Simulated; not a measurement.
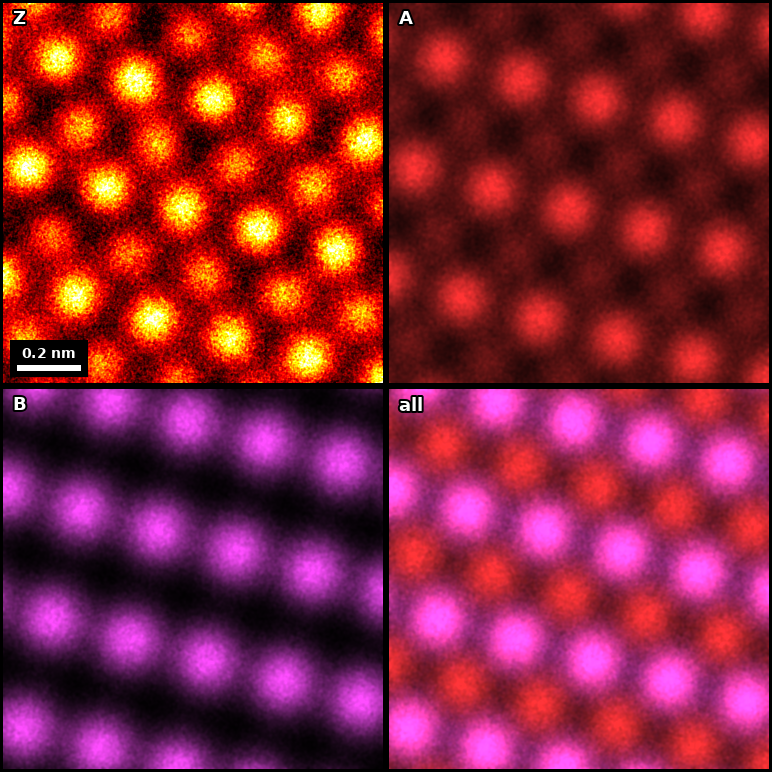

AlNi3 (Pm-3m, No. 221) along [110]. Panel Z: Simulated incoherent Z contrast: every atom adds Z^1.6 spread by a probe of 1.30 Å full width; channelling and multiple scattering are left out. The probe carries 25 % of its weight in a tail 2.5 times as wide. Shot noise and the speckle of an amorphous layer were added. The other panels are simulated element maps (the number of atoms of one element along the beam, blurred by 1.7 Å, with counting noise; each on its own scale, no channelling); the last overlays them. Atomic positions: the geometry relaxed with DFT PBE, scalar-relativistic, plane waves, PAW; the starting structure was generated, so it need not be a known form of this composition.

```
Al Ni
1.0
     3.56675    0.00000    0.00000
     0.00000    3.56675    0.00000
     0.00000    0.00000    3.56675
Al Ni
1 3
Direct
  0.00000 0.00000 0.00000
  0.00000 0.50000 0.50000
  0.50000 0.00000 0.50000
  0.50000 0.50000 0.00000
```

**Which element does each lettered map show?**

A: Ni, B: Al. The projected cell (2.52 × 3.57 Å, 90°) holds 2 columns: 1 of Ni + Al and 1 of Ni. Columns shared by several elements: Ni + Al.

The PBE cell relaxation behind this (4 atoms in its input) took 2.2 min of wall time on one thread (processor not recorded). Command: `dft run input.yaml --threads 1 --pin off --max-ram 2560MiB --backend cpu --events-out ev --progress --plain --runs-dir out`. The program was a development build.
